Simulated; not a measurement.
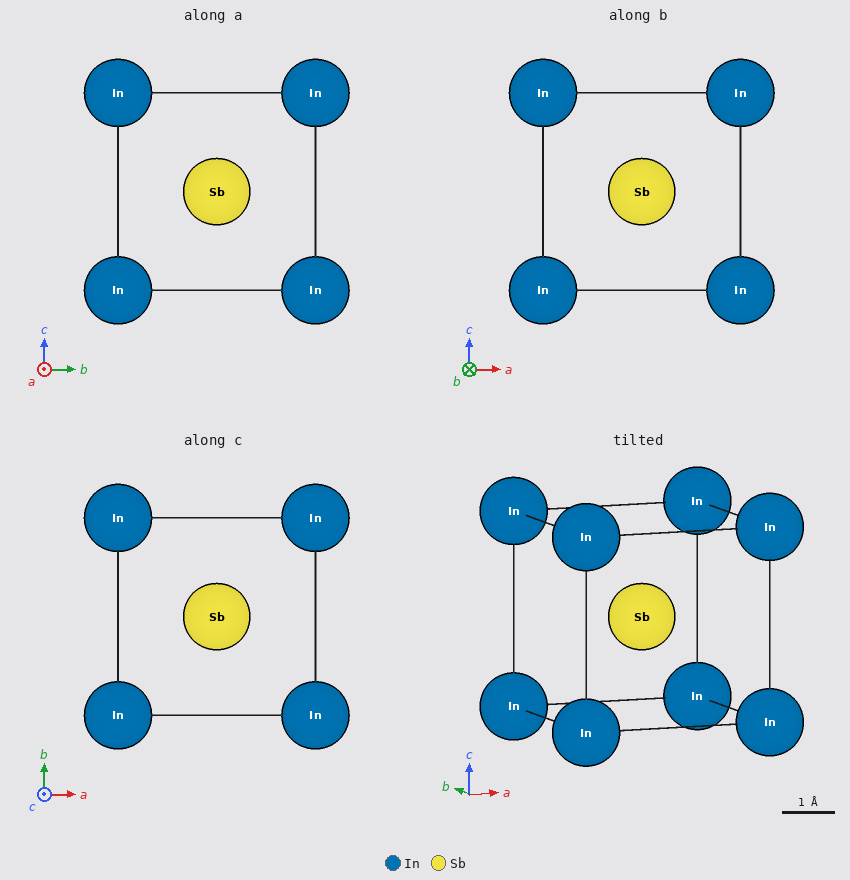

Structure drawing (spheres-only), viewed along the a axis, along the b axis, along the c axis and slightly off an axis. The lines enclose the conventional unit cell; boundary atoms appear with their images.

Lattice parameters: a = 3.7989 Å, b = 3.7989 Å, c = 3.7989 Å, α = 90.000°, β = 90.000°, γ = 90.000°.

Write down what is shown as a CIF with its space group and independent sites.

```cif
data_structure
_symmetry_space_group_name_H-M 'P m -3 m'
_symmetry_Int_Tables_number 221
_cell_length_a 3.7989
_cell_length_b 3.7989
_cell_length_c 3.7989
_cell_angle_alpha 90.000
_cell_angle_beta 90.000
_cell_angle_gamma 90.000
_cell_volume 54.82
loop_
_atom_site_label
_atom_site_type_symbol
_atom_site_symmetry_multiplicity
_atom_site_Wyckoff_symbol
_atom_site_fract_x
_atom_site_fract_y
_atom_site_fract_z
_atom_site_occupancy
In1 In 1 a 0.0000 0.0000 0.0000 1
Sb1 Sb 1 b 0.5000 0.5000 0.5000 1
```

The structure comes from a structure type filled with these elements by a generator (whether the compound takes this form wasn't checked). The picture shows the end point of a geometry optimisation with DFT, PBE, plane waves, PAW.

The PBE relaxation behind this (2 atoms in its input) took 6.8 s on 2 threads of Intel Xeon Platinum 8375C (Ice Lake), with a peak memory of 0.4 GiB. The command was `dft run input.yaml --threads 2 --pin off --max-ram 2211MiB --backend cpu --events-out ev --progress --plain --runs-dir out`. The host was shared, so the time is rough. The program was a development build.
